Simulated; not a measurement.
Pt

```
Pt
1.0
     2.62555    0.00000    0.00000
     0.00000    2.62555    0.00000
     0.00000    0.00000    2.62555
Pt
1
Direct
  0.00000 0.00000 0.00000
```

Space group Pm-3m; set up as Pt, simple cubic; a generated structure, not necessarily the stable one.

All numbers below come from an electronic-structure code, DFT, PBE, plane waves (420 eV) with PAW, scalar-relativistic.

> Predict the valence pseudo-density and electron localisation function between the atoms.

Pt–Pt (2.63 Å): ρ is about 0.48 e/Å³ halfway; the ELF is about 0.30 at the midpoint; no localised pair shows between them.

> Metal or insulator at this level of theory?

It has no gap at the Fermi level at this level of theory.

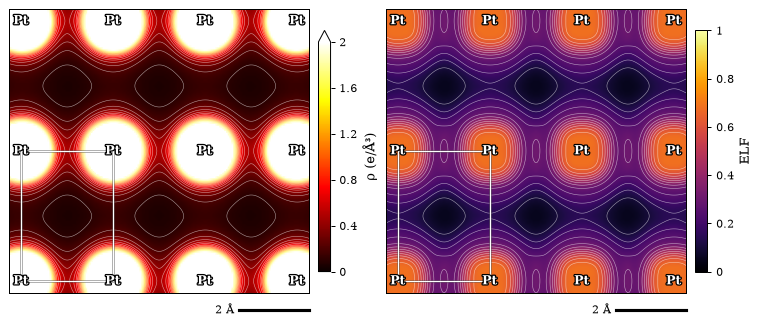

Computed valence pseudo-density and electron localisation function on the (011) plane of the conventional cell, in this order. 

The density is the valence pseudo-density of a PAW calculation; it isn't the true density close to the nuclei.

The run behind this took 0.29 s (wall time) on 4 threads of Arm Neoverse V1, with a peak memory of 0.25 GiB. The command was `dft run input.yaml --threads 4 --pin off --max-ram 8192MiB --backend cpu --events-out ev --progress --plain --runs-dir out`. The host was shared, and the program was a development build.
